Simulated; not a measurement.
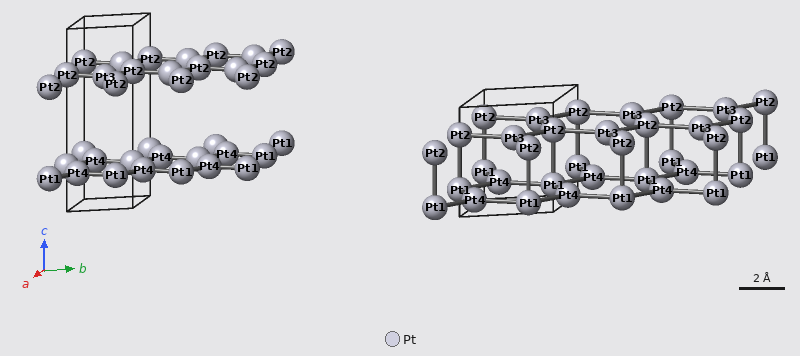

Two geometries of a crystal of Pt (built on the graphite_194 type) (coarse preliminary run), drawn at one scale. One is the start of a relaxation, the other its converged end. A ball-and-stick model of the cell of the calculation, repeated 2 × 3 × 1 with one cell outlined, seen slightly off an axis.

Method: DFT PBE, scalar-relativistic, plane waves, PAW. (plane-wave cutoff 420 eV; k-point mesh 6 × 6 × 2; occupations gaussian; smearing width 0.1 eV; no spin polarisation; cell and atoms relaxed; force threshold 0.04 eV/Å; at most 70 steps)

Which one is relaxed?

The right one is the relaxed one. Case: graphite type (P6_3/mmc, No. 194). The atoms keep their places relative to the cell (all moves are under 0.005 Å). The volume changes by +21.1 %, with a = b 3.069 → 4.361 Å (+42.1 %), c 8.359 → 5.012 Å (−40.0 %). Near-neighbour distances that change, for instance: Pt1–Pt2 4.180 → 2.506 Å, Pt1–Pt4 1.772 → 2.518 Å. New near contacts form: Pt1–Pt2 (4.18 → 2.51 Å). The space group stays P6_3/mmc (No. 194). After 20 accepted moves (22 points after the start) the energy has fallen by 72.879 eV per cell of the calculation. All forces vanish by symmetry, so only the cell relaxes. Pressure: 495.01 GPa at the start and −0.07 GPa at the end. At 2 points the geometry stayed and the basis and grid were re-selected for the new cell (energy shift of 2.206 eV per cell of the calculation at most each time). The run took of the order of 50 core-seconds on a shared host.

Limits of the set-up: the k-point mesh may be coarse for a cell with partly filled bands.
